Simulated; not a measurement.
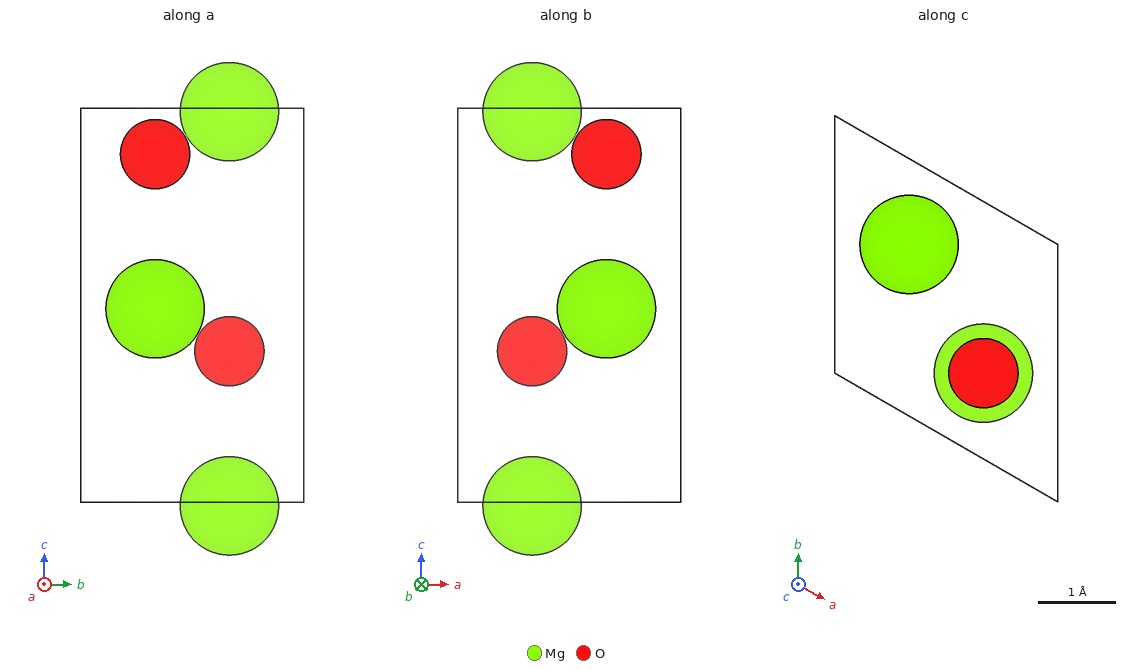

An orthographic spheres-only view of the structure, along the a axis, along the b axis and along the c axis. The parallelepiped is the conventional unit cell.

Lattice parameters: a = 3.3869 Å, b = 3.3869 Å, c = 5.1854 Å, α = 90.000°, β = 90.000°, γ = 120.000°.

**Set out the cell and atoms as a CIF in P1 with every atom of the cell, with free fractional coordinates to two decimals.**

```cif
data_structure
_symmetry_space_group_name_H-M 'P 1'
_symmetry_Int_Tables_number 1
_cell_length_a 3.3869
_cell_length_b 3.3869
_cell_length_c 5.1854
_cell_angle_alpha 90.000
_cell_angle_beta 90.000
_cell_angle_gamma 120.000
_cell_volume 51.51
loop_
_atom_site_label
_atom_site_type_symbol
_atom_site_fract_x
_atom_site_fract_y
_atom_site_fract_z
_atom_site_occupancy
Mg1 Mg 0.3333 0.6667 0.99 1
Mg2 Mg 0.6667 0.3333 0.49 1
O1 O 0.3333 0.6667 0.38 1
O2 O 0.6667 0.3333 0.88 1
```

Starting structure: a structure type filled with these elements by a generator (whether the compound takes this form wasn't checked). The cell was then strained or its atoms displaced on purpose. A calculation with the program used it as input.

At this level of theory the cell isn't at rest (stretched, at -9 GPa), so its distances can differ from those at equilibrium, the more so the softer the solid.

The HSE06 single point behind this (4 atoms in its input) took 81 s on 2 threads of Arm Neoverse N1, with a peak memory of 1.1 GiB. The command was `dft run input.yaml --threads 2 --pin off --max-ram 2211MiB --backend cpu --events-out ev --progress --plain --runs-dir out`. The host was shared with other jobs. The program was a development build.
